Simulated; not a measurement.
## Photoemission of Si(111) with SH

What would XPS and angle-resolved spectra of Si(111) with SH look like?

Main program and level: unnamed code; DFT, PBE, plane-wave PAW, default files, scalar-relativistic.

## (1) Set-up

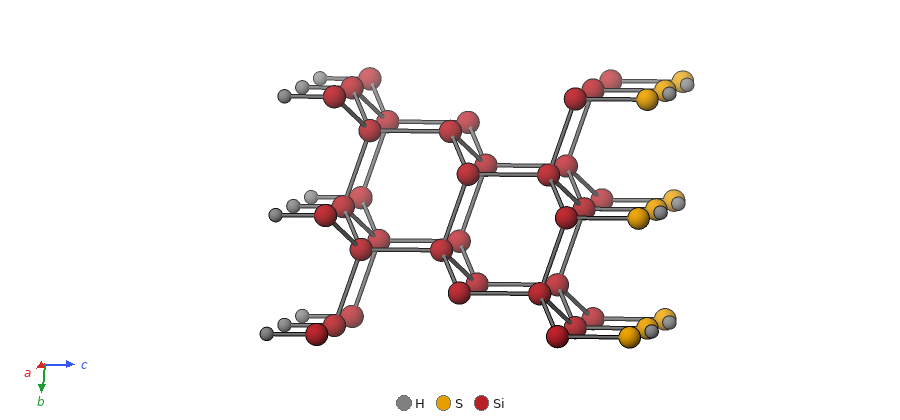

Start, viewed from the side, with the c axis across the page; hydrogen grey, sulfur orange, silicon red. Some periodic images of atoms are drawn too.

The cell holds 36 atoms: 8 H, 4 S and 24 Si. Its edges and angles: a = 7.679 Å, b = 7.679 Å, c = 24.924 Å, α = 90.0°, β = 90.0°, γ = 60.0°. It derives from Si. How the cell was made: terminated face; group: SH; share of top atoms: 1; rest: H; oxygen in back bonds: 0; lower face: H. Regions: ad, 8 atoms (4 S and 4 H); L1, 4 atoms (4 Si); L2, 4 atoms (4 Si); L3, 4 atoms (4 Si); mid, 4 atoms (4 Si); rest, 12 atoms (8 Si and 4 H). Vacuum lies along c.

## (2) Relaxing the atoms

Levels and vacuum steps follow bond lengths, so the atoms are relaxed first. 12 atoms are held to stand for the bulk. A dipole correction cancels the field between unlike faces.

Contents of input.yaml:

```yaml
crystal:
  lattice:
    - [7.6791796437, 0.0, 0.0]
    - [3.8395898218, 6.6503646517, 0.0]
    - [0.0, 0.0, 24.9237769138]
  atoms:
    - { symbol: H, position: [0.169288916, 0.0, 0.719143691] }
    - { symbol: H, position: [0.669288916, 0.0, 0.719143691] }
    - { symbol: H, position: [0.169288916, 0.5, 0.719143691] }
    - { symbol: H, position: [0.669288916, 0.5, 0.719143691] }
    - { symbol: S, position: [0.0, 0.0, 0.707106992] }
    - { symbol: S, position: [0.5, 0.0, 0.707106992] }
    - { symbol: S, position: [0.0, 0.5, 0.707106992] }
    - { symbol: S, position: [0.5, 0.5, 0.707106992] }
    - { symbol: Si, position: [0.0, 0.0, 0.622448876] }
    - { symbol: Si, position: [0.5, 0.0, 0.622448876] }
    - { symbol: Si, position: [0.0, 0.5, 0.622448876] }
    - { symbol: Si, position: [0.5, 0.5, 0.622448876] }
    - { symbol: Si, position: [0.833333333, 0.333333333, 0.591002879] }
    - { symbol: Si, position: [0.333333333, 0.333333333, 0.591002879] }
    - { symbol: Si, position: [0.833333333, 0.833333333, 0.591002879] }
    - { symbol: Si, position: [0.333333333, 0.833333333, 0.591002879] }
    - { symbol: Si, position: [0.833333333, 0.333333333, 0.496664891] }
    - { symbol: Si, position: [0.333333333, 0.333333333, 0.496664891] }
    - { symbol: Si, position: [0.833333333, 0.833333333, 0.496664891] }
    - { symbol: Si, position: [0.333333333, 0.833333333, 0.496664891] }
    - { symbol: Si, position: [0.166666667, 0.166666667, 0.465218895] }
    - { symbol: Si, position: [0.666666667, 0.166666667, 0.465218895] }
    - { symbol: Si, position: [0.166666667, 0.666666667, 0.465218895] }
    - { symbol: Si, position: [0.666666667, 0.666666667, 0.465218895] }
    - { symbol: Si, position: [0.166666667, 0.166666667, 0.370880907] }
    - { symbol: Si, position: [0.666666667, 0.166666667, 0.370880907] }
    - { symbol: Si, position: [0.166666667, 0.666666667, 0.370880907] }
    - { symbol: Si, position: [0.666666667, 0.666666667, 0.370880907] }
    - { symbol: Si, position: [0.0, 0.0, 0.339434911] }
    - { symbol: Si, position: [0.5, 0.0, 0.339434911] }
    - { symbol: Si, position: [0.0, 0.5, 0.339434911] }
    - { symbol: Si, position: [0.5, 0.5, 0.339434911] }
    - { symbol: H, position: [0.0, 0.0, 0.280856309] }
    - { symbol: H, position: [0.5, 0.0, 0.280856309] }
    - { symbol: H, position: [0.0, 0.5, 0.280856309] }
    - { symbol: H, position: [0.5, 0.5, 0.280856309] }
kpoints:
  mp_grid: { grid: [3, 3, 1] }
scf:
  occupations: { method: fermi_dirac, width: 0.02 }
  n_extra_bands: 25
hamiltonian:
  xc: pbe
  pseudopotentials: { kind: paw }
output:
  forces: true
  write_potential: true
  volumetric_format: []
efield:
  axis: 3
  dipole_correction: true
relax:
  f_tol: 0.03
  max_steps: 70
  constraints: [{ sites: [24, 25, 26, 27, 28, 29, 30, 31, 32, 33, 34, 35] }]
```

Launch:

```bash
$ dft run input.yaml --threads 4 --pin off --max-ram 11264MiB --backend cpu --events-out ev --progress --plain --runs-dir out
```

Numbers of over 12 decimals in the logs are rounded to 6 here.

The log of the run:

```text
scf.n_extra_bands = 25 over 64 filled bands (N_el = 128.0): the run solves 89 bands
Engine: dft, aarch64-unknown-linux-gnu
Pseudopotentials: kind: paw
Pseudopotential: H, paw, valence charge 1, recommended cutoff 420 eV (normal), H.paw
Pseudopotential: S, paw, valence charge 6, recommended cutoff 420 eV (normal), S.paw
Pseudopotential: Si, paw, valence charge 4, recommended cutoff 420 eV (normal), Si.paw
Functional definition: PBE
  parameter kappa = 0.804
  parameter beta = 0.066725
  exchange = pbe_x(kappa = kappa, mu = beta*pi^2/3)
  correlation = pbe_c(beta = beta)
Crystal: 36 atoms, lattice volume = 1272.841 Å³
Basis set: ecut = 420 eV, 24809 PW (Γ), exchange–correlation on 108×108×360 points (8 copies of the dense FFT grid, shifted against one another)
Bands: 89, of which v1, the nominal top of the filled ones, is band 64 counted from 1 (63 counted from 0)
Symmetry: 4 space group operations
Space group: P1 (ITA 1), of the structure as read, at distance tolerance 1.1e-4 Å
k-points: 5 of 9 (time reversal used)
Non-local potential: H, projectors of the file, l = 0: 2, l = 1: 1
Non-local potential: S, projectors of the file, l = 0: 2, l = 1: 2, l = 2: 2
Non-local potential: Si, projectors of the file, l = 0: 2, l = 1: 2, l = 2: 2
PAW form: soft (Blöchl's): semilocal exchange-correlation on the pseudo side does not see the compensation charge
PAW one-centre angular grid: H, 110 points (default); XC on 64 Gauss nodes
PAW one-centre angular grid: S, 110 points (default); XC on 64 Gauss nodes
PAW one-centre angular grid: Si, 110 points (default); XC on 64 Gauss nodes
Initial density: superposition of atomic densities (neutral atoms: chi_scale 0, normalization atom), corrected by the library's trained network
Initial wavefunctions: pseudopotential atomic-orbital guess
Functional: x = pbe(κ = 0.804, μ = 0.219515), c = pbe(β = 0.066725)
SCF iter   1: F=—  HF=-18995.795234 eV  |F-HF|=—  |Δ(HF+E_count)|=         —  Δρ=1.95e-3  dr2=5.06e-1  ethr=1.77e-3  p=-0.193 e·Å  D=-2.74e-2 V/Å  ΔV_dip=0.68 eV  dr2_dipole=4.47e-2  V_vac-E_F(+/−)=4.23/3.54 eV  ⟨swp⟩=8.2  Hψ=2434  notcnv=0  defer=27
efield: sawtooth ramp at fractional position 0.9500 (placed from the atoms, in the widest stretch of the axis that holds none; the zero of the levels goes with the place), width 0.1000; the density the first Hamiltonian is built on has a dipole p = -0.193 e·Å; the dipole correction subtracts the counter field D = -2.74e-2 V/Å, which shifts the + side's vacuum level by +0.68 eV against the − side's; the planar-averaged density in the ramp window peaks in size at 2.5e-5 e/Å³
preconditioner: auto → Resta (q_TF=auto, 1.861 Å⁻¹)  ε∞=3.0  [insulator: Δε(μ)=0.759 eV  Ē_g=8.283 eV  σ=0.020 eV  W_gap=1.00  n_scr=134 (ndim 8)  ℏωp=11.8 eV  f_vac=0.470  D(μ)=0.00/eV (n_scr^D=0)  ε∞_Penn≈3.0  vacuum switching on, ρ_ref=5.0e-3 e/Å³]
SCF iter   2: F=—  HF=-18995.727241 eV  |F-HF|=—  |Δ(HF+E_count)|=   6.80e-2  Δρ=9.62e-4  dr2=6.52e-2  ethr=3.95e-4  p=-0.051 e·Å  D=-7.24e-3 V/Å  ΔV_dip=0.18 eV  dr2_dipole=1.84e-2  V_vac-E_F(+/−)=4.34/4.16 eV  ⟨swp⟩=3.4  Hψ=641  notcnv=0  defer=86
SCF iter   3: F=—  HF=-18995.719894 eV  |F-HF|=—  |Δ(HF+E_count)|=   7.35e-3  Δρ=4.89e-4  dr2=4.22e-3  ethr=5.09e-5  p=-0.110 e·Å  D=-1.57e-2 V/Å  ΔV_dip=0.39 eV  dr2_dipole=1.08e-3  V_vac-E_F(+/−)=4.37/3.98 eV  ⟨swp⟩=3.2  Hψ=567  notcnv=0  defer=86
SCF iter   4: F=—  HF=-18995.720752 eV  |F-HF|=—  |Δ(HF+E_count)|=   8.58e-4  Δρ=2.43e-4  dr2=1.82e-3  ethr=3.30e-6  p=-0.088 e·Å  D=-1.25e-2 V/Å  ΔV_dip=0.31 eV  dr2_dipole=3.25e-4  V_vac-E_F(+/−)=4.34/4.03 eV  ⟨swp⟩=2.2  Hψ=708  notcnv=0  defer=86
SCF iter   5: F=—  HF=-18995.721215 eV  |F-HF|=—  |Δ(HF+E_count)|=   4.63e-4  Δρ=5.08e-5  dr2=5.68e-5  ethr=1.42e-6  p=-0.091 e·Å  D=-1.30e-2 V/Å  ΔV_dip=0.32 eV  dr2_dipole=4.76e-6  V_vac-E_F(+/−)=4.36/4.04 eV  ⟨swp⟩=2.0  Hψ=599  notcnv=0  defer=86
SCF iter   6: F=-18995.721248 eV  HF=-18995.721239 eV  |F-HF|=9.44e-6  |Δ(HF+E_count)|=   2.35e-5  Δρ=2.51e-5  dr2=8.11e-6  ethr=1.76e-8  p=-0.090 e·Å  D=-1.28e-2 V/Å  ΔV_dip=0.32 eV  dr2_dipole=1.10e-8  V_vac-E_F(+/−)=4.37/4.05 eV  ⟨swp⟩=12.0  Hψ=4277  notcnv=0
SCF 1 converged in 6 iterations: F = -18995.721248 eV  dr2 = 8.11e-6
  greatest PAW one-centre occupation: 0.861 electrons in one spin orbital (limit 2), on the S atom at site 7 (counted from 0), in its partial waves of l = 0
relax step   1: F+E_penalty+E_count = -18995.72124794 eV  Δ(F+E_penalty+E_count) = +0.000e0 eV  max|allowed force component| = 9.842e-1 eV/Å  Δτ_max = 0.0000 Å  (6 SCF iters, dr2 threshold 2.25e-5 eV, accepted)
Initial density: handed on by an earlier stage of this run
Initial wavefunctions: those handed on with the density
iter 1 solved again at ethr=2.73e-4 eV; its pass at ethr=3.10e-3 eV (dr2=3.50e-1 eV) is discarded
SCF iter   1: F=—  HF=-18995.956979 eV  |F-HF|=—  |Δ(HF+E_count)|=         —  Δρ=7.07e-3  dr2=3.54e-1  ethr=2.73e-4  p=-0.090 e·Å  D=-1.28e-2 V/Å  ΔV_dip=0.32 eV  dr2_dipole=2.68e-3  V_vac-E_F(+/−)=4.34/4.02 eV  ⟨swp⟩=2.0  Hψ=1868  notcnv=0  defer=80
efield: sawtooth ramp at fractional position 0.9500 (handed on by an earlier solve), width 0.1000; the density the first Hamiltonian is built on has a dipole p = -0.090 e·Å; the dipole correction subtracts the counter field D = -1.28e-2 V/Å, which shifts the + side's vacuum level by +0.32 eV against the − side's; the planar-averaged density in the ramp window peaks in size at 1.3e-6 e/Å³
preconditioner: auto → Resta (q_TF=auto, 1.861 Å⁻¹)  ε∞=3.1  [insulator: Δε(μ)=0.786 eV  Ē_g=8.195 eV  σ=0.020 eV  W_gap=1.00  n_scr=134 (ndim 8)  ℏωp=11.8 eV  f_vac=0.467  D(μ)=0.00/eV (n_scr^D=0)  ε∞_Penn≈3.1  vacuum switching on, ρ_ref=4.9e-3 e/Å³]
SCF iter   2: F=—  HF=-18995.923684 eV  |F-HF|=—  |Δ(HF+E_count)|=   3.33e-2  Δρ=3.65e-3  dr2=9.63e-2  ethr=2.73e-4  p=-0.125 e·Å  D=-1.78e-2 V/Å  ΔV_dip=0.44 eV  dr2_dipole=4.64e-4  V_vac-E_F(+/−)=4.43/3.98 eV  ⟨swp⟩=1.0  Hψ=363  notcnv=0  defer=80
SCF iter   3: F=—  HF=-18995.925360 eV  |F-HF|=—  |Δ(HF+E_count)|=   1.68e-3  Δρ=5.85e-4  dr2=3.86e-2  ethr=7.52e-5  p=-0.076 e·Å  D=-1.08e-2 V/Å  ΔV_dip=0.27 eV  dr2_dipole=2.29e-2  V_vac-E_F(+/−)=4.38/4.11 eV  ⟨swp⟩=3.4  Hψ=691  notcnv=0  defer=82
SCF iter   4: F=—  HF=-18995.919837 eV  |F-HF|=—  |Δ(HF+E_count)|=   5.52e-3  Δρ=2.27e-4  dr2=8.92e-4  ethr=3.01e-5  p=-0.134 e·Å  D=-1.90e-2 V/Å  ΔV_dip=0.47 eV  dr2_dipole=7.37e-5  V_vac-E_F(+/−)=4.47/4.00 eV  ⟨swp⟩=3.0  Hψ=578  notcnv=0  defer=82
[...]
SCF iter   5: F=—  HF=-18996.209253 eV  |F-HF|=—  |Δ(HF+E_count)|=   1.37e-7  Δρ=4.91e-6  dr2=3.43e-7  ethr=2.66e-9  p=-0.131 e·Å  D=-1.86e-2 V/Å  ΔV_dip=0.46 eV  dr2_dipole=3.92e-8  V_vac-E_F(+/−)=4.47/4.00 eV  ⟨swp⟩=2.0  Hψ=685  notcnv=0  defer=80
SCF iter   6: F=-18996.209253 eV  HF=-18996.209253 eV  |F-HF|=4.32e-9  |Δ(HF+E_count)|=   9.82e-9  Δρ=1.55e-6  dr2=2.66e-8  ethr=7.81e-11  p=-0.131 e·Å  D=-1.86e-2 V/Å  ΔV_dip=0.46 eV  dr2_dipole=5.67e-12  V_vac-E_F(+/−)=4.47/4.00 eV  ⟨swp⟩=9.8  Hψ=3144  notcnv=0
SCF 7 converged in 6 iterations: F = -18996.209253 eV  dr2 = 2.66e-8
relax step   7: F+E_penalty+E_count = -18996.20925288 eV  Δ(F+E_penalty+E_count) = -7.346e-4 eV  max|allowed force component| = 1.835e-3 eV/Å  Δτ_max = 0.0126 Å  (6 SCF iters, accepted)
NSCF: frozen V_eff on 5 k-points
the band table was solved once a step of the walk had ended and its energy, with any forces and stress, was formed, with the checks that follow a solve (2963 applications of the Hamiltonian). They found nothing against the state; the energy, forces and stress were not computed again (output.eigenvalues in the input reference)
WARN: The output density's exchange-correlation potential varies sharply where the density is thin. Do not read a vacuum level from v_tot or v_xc, or from such a field of the output density. On a cell that repeats whose density bears no net charge and no dipole along the vacuum's axis use v_es (v_loc + v_h of the components); under efield.dipole_correction with no amplitude use v_es + v_field, which holds any externa [...]
SCF converged after 6 iterations
Free energy (F): -18996.209253 eV
Harris-Foulkes:  -18996.209253 eV  (|F-HF|=4.32e-9)
Internal energy: -18996.209253 eV  (E = F + TS)
E sigma→0 (E₀):  -18996.209253 eV
Fermi energy:    0.706314 eV
Dipole field:    D = -0.018610 V/Å  (p = -0.130905 e·Å, saw-weighted, corrected)
Work function:   Φ+ = 4.4674 eV   Φ− = 4.0036 eV
Levels:          The Fermi level and band energies are counted from a zero that moves with the ramp; work functions are not
--- Per-component energies (eV) ---
  E_band       = -663.299397
  E_kinetic    = 1503.698230
  E_local      = -33502.374309  (includes V_loc(G=0)·N_el)
  E_nonlocal   = 750.340808
  E_hartree    = 16114.528010
  E_xc         = -1781.936790
  E_vxc        = -1559.976270  (∫ρ·V_xc dr)
  E_paw        = -14713.411301  (= ΣΔE_a)
  E_vpaw       = -85.565383  (= ΣTr[D̂ρ^β])
  E_aug_tail   = -0.009592  (compensation charges beyond the density's cutoff)
  E_efield     = 0.001218  (sawtooth field / dipole correction)
  E_vefield    = 1.541909  (∫n·V_field dr)
  E_ewald      = 12632.954474
  E_smearing   = -0.000000  (= −TS)
  E_closure    = 0.000000  (closes the sum)
  Σ components = -18996.209253   (vs F -18996.209253, Δ=0.00e0)
--- Forces (eV/Å), atoms counted from 1 ---
  atom   1  H     -0.00092351     0.00172381     0.00058837
  atom   2  H     -0.00092351     0.00172381     0.00058837
  atom   3  H     -0.00092351     0.00172381     0.00058837
  atom   4  H     -0.00092351     0.00172381     0.00058837
  atom   5  S      0.00029344     0.00091880    -0.00183462
  atom   6  S      0.00029344     0.00091880    -0.00183462
  atom   7  S      0.00029344     0.00091880    -0.00183462
  atom   8  S      0.00029344     0.00091880    -0.00183462
  atom   9  Si    -0.00045298    -0.00130916     0.00009861
  atom  10  Si    -0.00045298    -0.00130916     0.00009861
  atom  11  Si    -0.00045298    -0.00130916     0.00009861
  atom  12  Si    -0.00045298    -0.00130916     0.00009861
  atom  13  Si     0.00115948    -0.00084949     0.00055564
  atom  14  Si     0.00115948    -0.00084949     0.00055564
  atom  15  Si     0.00115948    -0.00084949     0.00055564
  atom  16  Si     0.00115948    -0.00084949     0.00055564
  atom  17  Si    -0.00143328     0.00105417    -0.00040192
  atom  18  Si    -0.00143328     0.00105417    -0.00040192
  atom  19  Si    -0.00143328     0.00105417    -0.00040192
  atom  20  Si    -0.00143328     0.00105417    -0.00040192
  atom  21  Si     0.00026388     0.00008205    -0.00083261
  atom  22  Si     0.00026388     0.00008205    -0.00083261
  atom  23  Si     0.00026388     0.00008205    -0.00083261
  atom  24  Si     0.00026388     0.00008205    -0.00083261
  atom  25  Si     0.00064626    -0.00196207    -0.07404502
  atom  26  Si     0.00064626    -0.00196207    -0.07404502
  atom  27  Si     0.00064626    -0.00196207    -0.07404502
  atom  28  Si     0.00064626    -0.00196207    -0.07404502
  atom  29  Si     0.00015640     0.00088092     0.85164212
  atom  30  Si     0.00015640     0.00088092     0.85164212
  atom  31  Si     0.00015640     0.00088092     0.85164212
  atom  32  Si     0.00015640     0.00088092     0.85164212
  atom  33  H      0.00028006    -0.00056269    -0.77574471
  atom  34  H      0.00028006    -0.00056269    -0.77574471
  atom  35  H      0.00028006    -0.00056269    -0.77574471
  atom  36  H      0.00028006    -0.00056269    -0.77574471
  max |Σ_I F_I| component: 1.03e-4 eV/Å
--- Band table (eV; the first three rows and the last of 5) ---
  k-point 0: bands = [... 60 lower, -0.4075, -0.2040, 0.0290, 0.2954, 1.1352, 1.1359, 1.1493, 1.6446, ... 21 higher]
  k-point 1: bands = [... 60 lower, -1.0061, -0.8619, -0.6501, -0.2636, 1.2864, 1.8441, 1.9803, 2.0310, ... 21 higher]
  k-point 2: bands = [... 60 lower, -1.0075, -0.8590, -0.6496, -0.2617, 1.2884, 1.8458, 1.9751, 2.0303, ... 21 higher]
  k-point 4: bands = [... 60 lower, -1.3554, -1.0896, -0.7479, -0.7467, 2.2051, 2.4624, 2.5475, 2.5519, ... 21 higher]
--- Relaxed structure (7 steps of the walk, 7 accepted, 0 SCFs on fresh bases) ---
  F+E_penalty+E_count = -18996.20925288 eV   max|allowed force component| = 1.835e-3 eV/Å
  atoms:
    - { symbol: H, position: [0.087936, 0.084466, 0.720084] }
    - { symbol: H, position: [0.587936, 0.084466, 0.720084] }
    - { symbol: H, position: [0.087936, 0.584466, 0.720084] }
    - { symbol: H, position: [0.587936, 0.584466, 0.720084] }
    - { symbol: S, position: [-0.013808, -0.015777, 0.711114] }
    - { symbol: S, position: [0.486192, -0.015777, 0.711114] }
    - { symbol: S, position: [-0.013808, 0.484223, 0.711114] }
    - { symbol: S, position: [0.486192, 0.484223, 0.711114] }
    - { symbol: Si, position: [-0.00240355, -0.0026908, 0.624316] }
    - { symbol: Si, position: [0.497596, -0.0026908, 0.624316] }
    - { symbol: Si, position: [-0.00240355, 0.497309, 0.624316] }
    - { symbol: Si, position: [0.497596, 0.497309, 0.624316] }
    - { symbol: Si, position: [0.831031, 0.330817, 0.592612] }
    - { symbol: Si, position: [0.331031, 0.330817, 0.592612] }
    - { symbol: Si, position: [0.831031, 0.830817, 0.592612] }
    - { symbol: Si, position: [0.331031, 0.830817, 0.592612] }
    - { symbol: Si, position: [0.833689, 0.333139, 0.497678] }
    - { symbol: Si, position: [0.333689, 0.333139, 0.497678] }
    - { symbol: Si, position: [0.833689, 0.833139, 0.497678] }
    - { symbol: Si, position: [0.333689, 0.833139, 0.497678] }
    - { symbol: Si, position: [0.167009, 0.166501, 0.465613] }
    - { symbol: Si, position: [0.667009, 0.166501, 0.465613] }
    - { symbol: Si, position: [0.167009, 0.666501, 0.465613] }
    - { symbol: Si, position: [0.667009, 0.666501, 0.465613] }
    - { symbol: Si, position: [0.166667, 0.166666667, 0.370881] }
    - { symbol: Si, position: [0.666667, 0.166666667, 0.370881] }
    - { symbol: Si, position: [0.166666667, 0.666666667, 0.370881] }
    - { symbol: Si, position: [0.666666667, 0.666666667, 0.370881] }
    - { symbol: Si, position: [0.0, 0.0, 0.339435] }
    - { symbol: Si, position: [0.5, 0.0, 0.339435] }
    - { symbol: Si, position: [0.0, 0.5, 0.339435] }
    - { symbol: Si, position: [0.5, 0.5, 0.339435] }
    - { symbol: H, position: [0.0, 0.0, 0.280856309] }
    - { symbol: H, position: [0.5, 0.0, 0.280856309] }
    - { symbol: H, position: [0.0, 0.5, 0.280856309] }
    - { symbol: H, position: [0.5, 0.5, 0.280856309] }
```

It took 1.7 min on 4 threads of Arm Neoverse V1, shared host; peak memory 2.4 GiB.

(Part 1 of 4 ends here.)

[Logs are printed without paths, hosts, clocks, repeated set-up lines and the standing remarks that a program may print on its own settings, such as how far it seeks lower states.]

[Hosts, paths, dates, database ids (printed as entryN), source tags and the programs' standing remarks are cut or masked in the printed files.]

[Maps of the electrostatic potential energy from the program leave out the sawtooth potential of an applied field or a dipole correction, so their vacuum need not be flat; work functions include it.]
